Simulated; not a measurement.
System: wurtzite MgSe, space group P6_3mc (No. 186), 4 atoms in the cell, relaxed with r2SCAN; unstrained, a = 4.223 Å, c = 6.812 Å (hexagonal axes). The cell is sheared in the xy plane (engineering strain), and the atoms are relaxed again with r2SCAN. Points keep the names of the unstrained cell; those that the strain makes unlike carry their reduced coordinates. PBE, built-in PAW set, no spin polarisation, no spin-orbit coupling, 12×12×4 k mesh, 420 eV cutoff.

At 0 % the lowest conduction levels at the points plotted lie 2.66 eV (Γ), 4.06 eV (L (½ 0 ½)), 4.18 eV (M (½ 0 0)), 4.18 eV (M (0 ½ 0)) and 4.18 eV (M (½ ½ 0)) above the valence top at Γ.

Q: How does each level move from −2.5 % to +2 %?

A: Γ stays within 0.01 eV, L (½ 0 ½) stays within 0.02 eV, M (½ 0 0) rises by 0.20 eV, M (0 ½ 0) stays within 0.01 eV and M (½ ½ 0) falls by 0.20 eV. Unstrained, the M points are equivalent. At −2.5 % the lowest conduction level is 4.07 eV at M (½ 0 0), 4.18 eV at M (0 ½ 0) and 4.29 eV at M (½ ½ 0) above the valence top, a splitting of 0.21 eV, or 86 meV for each 1 % of strain on average. The lowest is the one at Γ, over the whole range, so among these points the gap stays direct.

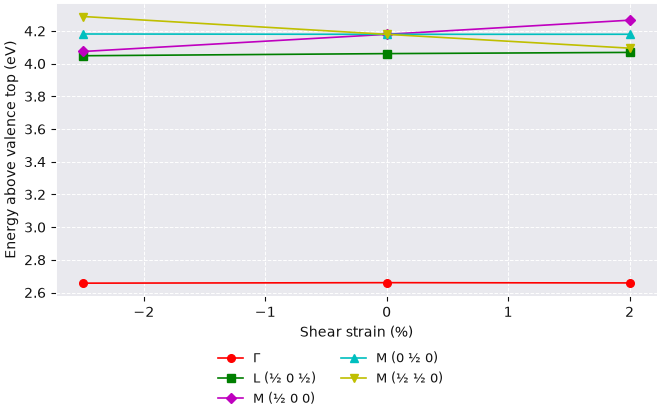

Lowest conduction level at each named k point, counted from the valence-band top at Γ.

| strain | Γ (eV) | L (½ 0 ½) (eV) | M (½ 0 0) (eV) | M (0 ½ 0) (eV) | M (½ ½ 0) (eV) |
| --- | --- | --- | --- | --- | --- |
| −2.5 % | 2.66 | 4.05 | 4.07 | 4.18 | 4.29 |
| 0 % | 2.66 | 4.06 | 4.18 | 4.18 | 4.18 |
| +2 % | 2.66 | 4.07 | 4.27 | 4.18 | 4.09 |

Spin-orbit coupling is left out, which matters for Se. LDA, GGA and most meta-GGA functionals understate gaps. The usual form of MgSe is rocksalt.

Run times: 3 timed runs behind this (PBE single point; inputs of 4 atoms) took 6.7 to 52 s of wall time each, on 2 to 4 threads of Arm Neoverse V2 or Intel Xeon at 2.7 GHz (where recorded). Some hosts were shared with other jobs. The program was a development build.
